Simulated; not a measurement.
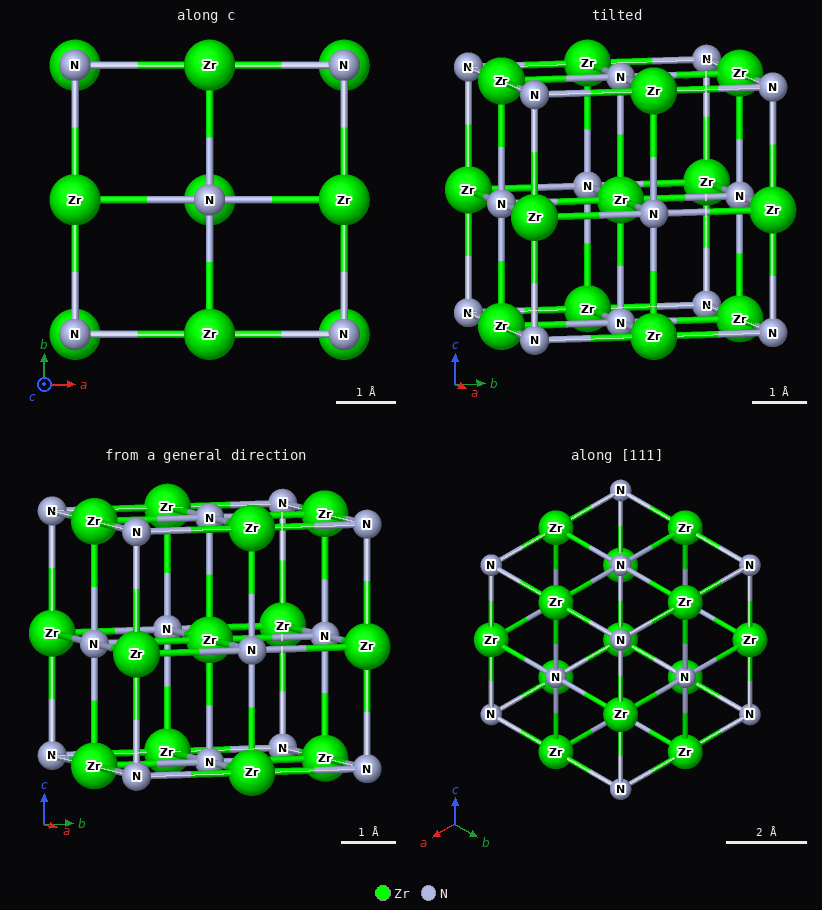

A ball-and-stick rendering, viewed along the c axis, slightly off an axis, from a general direction and along [111]. The lines enclose the conventional unit cell; boundary atoms appear with their images.

Count the atoms and give the formula.

Answer. ZrN. The cell holds 4 Zr, 4 N, counting shared atoms by their share.

Which Bravais lattice does it have?

Answer. Face-centred cubic.

What structure family is shown?

Answer. Rock salt (NaCl type).

What kind of network do the bonds form?

Answer. The bonds build a three-dimensional framework.

It goes back to a structure type known for this compound. Earlier steps of the study may have refined or changed the cell and positions. A calculation with the program used it as input.

At this level of theory the cell isn't at rest (stretched, at -10 GPa), so its distances can differ from those at equilibrium, the more so the softer the solid.

Time and hardware: the PBEsol single point behind this (2 atoms in its input) took 0.59 s of wall time on 4 threads of Arm Neoverse V1, with a peak memory of 0.31 GiB. The host was shared with other jobs. The program was a development build.
